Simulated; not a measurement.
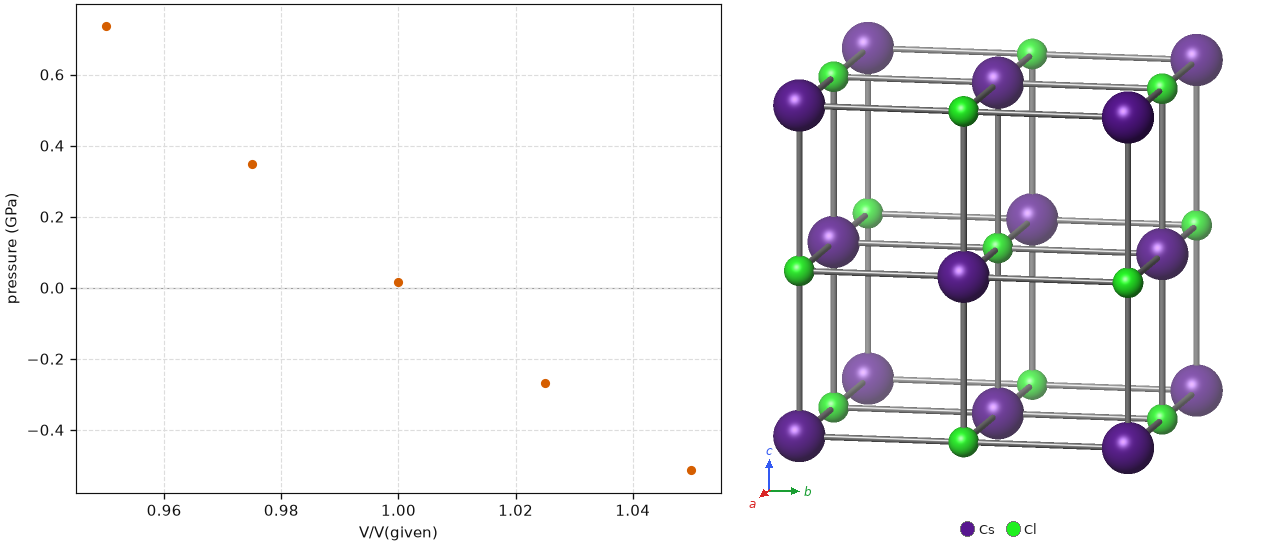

How it was computed, with an electronic-structure code: periodic Kohn-Sham DFT of a crystal at fixed atoms, scaled to the stated factor times the given cell; pressure positive in compression. Level: PBE.

- method: frozen-core PAW
- relativity: scalar
- k mesh: 12×12×12
- occupations: Fermi–Dirac
- smearing width: 0.05 eV
- wave cutoff: 420 eV
- PAW set: soft_2

Cell as given: a = 5.002 Å, b = 5.002 Å, c = 5.002 Å, α = 60.00°, β = 60.00°, γ = 60.00°; 2 atoms.

Pressure against V/V(given) for CsCl, space group Fm-3m (No. 225) (cell built by us, not taken from a database). The conventional cell is drawn beside the plot.

V(given) is 44.25 Å³/atom.

The pressure falls from 0.736 GPa at V/V(given) 0.950 to −0.514 GPa at 1.050, and changes sign near 1.001. The volume at zero pressure from a fit of the pressures is 44.3 Å³/atom. The bulk modulus from that fit is 12.3 GPa.

Note: no spin-orbit coupling on heavy atoms.

Cost: 5 timed runs behind this (inputs of 2 atoms) took 11 to 27 s of wall time each (median 12 s), on one thread (processor not recorded). Launch command: `dft run input.yaml --threads 1 --pin off --max-ram 2048MiB --backend cpu --events-out ev --progress --plain --runs-dir out`. The program was a development build.
